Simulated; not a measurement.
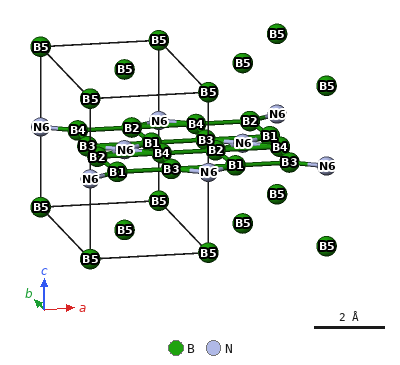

This is the input geometry for a relaxation of solid B5N (a generated structure, set up in Cmmm) (coarse preliminary run). Style: ball-and-stick. Shown: the conventional cell (2 times the calculation's cell), repeated 2 × 1 × 1 with one cell outlined, slightly off an axis. Lengths and directions refer to the drawn axes.

All numbers below come from an electronic-structure code, DFT PBE, scalar-relativistic, plane waves, PAW.

Input file:
```yaml
crystal:
  lattice:
    - [1.73636743, -3.1884113, 0.0]
    - [1.73636743, 3.1884113, 0.0]
    - [0.0, 0.0, 4.73342201]
  atoms:
    - { symbol: B, position: [0.17067996, 0.3727557, 0.5] }
    - { symbol: B, position: [0.82932004, 0.6272443, 0.5] }
    - { symbol: B, position: [0.6272443, 0.82932004, 0.5] }
    - { symbol: B, position: [0.3727557, 0.17067996, 0.5] }
    - { symbol: B, position: [0.0, 0.0, 0.0] }
    - { symbol: "N", position: [0.0, 0.0, 0.5] }
basis:
  ecutwfc: 420
kpoints:
  mp_grid: { grid: [6, 6, 4] }
hamiltonian:
  xc: pbe
scf:
  occupations: { method: gaussian, width: 0.1 }
  lower_state_search: "off"
output:
  forces: true
  stress: true
  eigenvalues: true
relax:
  adjacent_minimum: "off"
  f_tol: 0.04
  max_steps: 70
  cell: { stress_tol: 0.4 }
```

Run as
```bash
dft run input.yaml --threads 1 --pin off --max-ram 2560MiB --backend cpu --events-out ev --progress --plain --runs-dir out
```

### Where does the relaxation end?

The largest moves relative to the cell, 0.28 Å, are those of B1, B2, B3 and B4. B3 goes along [−1 2 0]. N stays in place. The drawn cell changes as follows: a 3.473 → 4.048 Å (+16.6 %), b 6.377 → 7.201 Å (+12.9 %), c 4.733 → 4.600 Å (−2.8 %); the volume changes by +27.9 %. Some distances before and after: B1–B2 2.285 → 3.095 Å, B1–B4 1.289 → 1.980 Å, B1–B2 (another image) 2.043 → 2.590 Å, B1–B3 1.887 → 2.378 Å. Near contacts open, among them: B1–B4 (1.29 → 1.98 Å), B2–B3 (1.29 → 1.98 Å). Among the angles between lasting bonds that change: B1–N6–B4 68.7° → 79.6°, B1–N6–B3 111.3° → 100.4°, B2–B1–B3 94.5° → 102.3°. The space group stays Cmmm (No. 65). After 7 accepted moves (10 points after the start) the energy has fallen by 18.825 eV per cell of the calculation. Largest force component: 28 eV/Å at the start, 0.008 eV/Å at the end. Pressure: 143.23 GPa at the start and −0.01 GPa at the end. The line search rejected the trial step at point 5 of the run, counted from 0. The SCF was repeated twice at an unchanged geometry on a basis and grid sized afresh for the cell, which shifted the energy by 0.107 eV per cell of the calculation at most.

Step by step:

```json
{"step": "0", "E − E(0), meV/atom": "0.00", "largest force component, eV/Å": "27.6669", "pressure, GPa": "143.23", "volume, Å³/atom": "8.735", "note": ""}
{"step": "1", "E − E(0), meV/atom": "-1927.19", "largest force component, eV/Å": "13.9299", "pressure, GPa": "72.97", "volume, Å³/atom": "9.275", "note": ""}
{"step": "2", "E − E(0), meV/atom": "-2734.61", "largest force component, eV/Å": "6.0389", "pressure, GPa": "35.46", "volume, Å³/atom": "9.880", "note": ""}
{"step": "3", "E − E(0), meV/atom": "-3054.43", "largest force component, eV/Å": "2.3664", "pressure, GPa": "11.60", "volume, Å³/atom": "10.397", "note": ""}
{"step": "4", "E − E(0), meV/atom": "-3118.70", "largest force component, eV/Å": "0.0850", "pressure, GPa": "-0.53", "volume, Å³/atom": "11.070", "note": ""}
{"step": "5", "E − E(0), meV/atom": "-3118.70", "largest force component, eV/Å": "0.1669", "pressure, GPa": "0.22", "volume, Å³/atom": "10.959", "note": "rejected"}
{"step": "6", "E − E(0), meV/atom": "-3119.04", "largest force component, eV/Å": "0.0065", "pressure, GPa": "-0.09", "volume, Å³/atom": "11.038", "note": ""}
{"step": "7", "E − E(0), meV/atom": "-3136.92", "largest force component, eV/Å": "0.0150", "pressure, GPa": "1.43", "volume, Å³/atom": "11.038", "note": "same geometry, new basis"}
{"step": "8", "E − E(0), meV/atom": "-3137.02", "largest force component, eV/Å": "0.0047", "pressure, GPa": "-0.33", "volume, Å³/atom": "11.220", "note": ""}
{"step": "9", "E − E(0), meV/atom": "-3137.20", "largest force component, eV/Å": "0.0078", "pressure, GPa": "-0.02", "volume, Å³/atom": "11.172", "note": ""}
{"step": "10", "E − E(0), meV/atom": "-3137.46", "largest force component, eV/Å": "0.0080", "pressure, GPa": "-0.01", "volume, Å³/atom": "11.172", "note": "same geometry, new basis"}
```

Final geometry:

```xyz
6
Lattice="2.0238 -3.6004 0.0000 2.0238 3.6004 0.0000 0.0000 0.0000 4.5995" Properties=species:S:1:pos:R:3 pbc="T T T"
B     1.1891    0.9899    2.2998
B     2.8586   -0.9899    2.2998
B     2.8586    0.9899    2.2998
B     1.1891   -0.9899    2.2998
B     0.0000    0.0000    4.5995
N     0.0000    0.0000    2.2998
```

The end point in the same view:

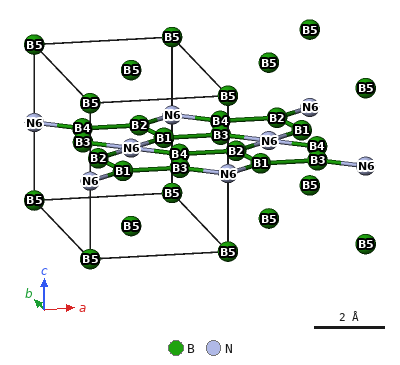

Cost: the PBE cell relaxation behind this (6 atoms in its input) needed 29 s of wall time on one thread of Arm Neoverse V1, with a peak memory of 0.34 GiB. The host was shared, and the program was a development build.
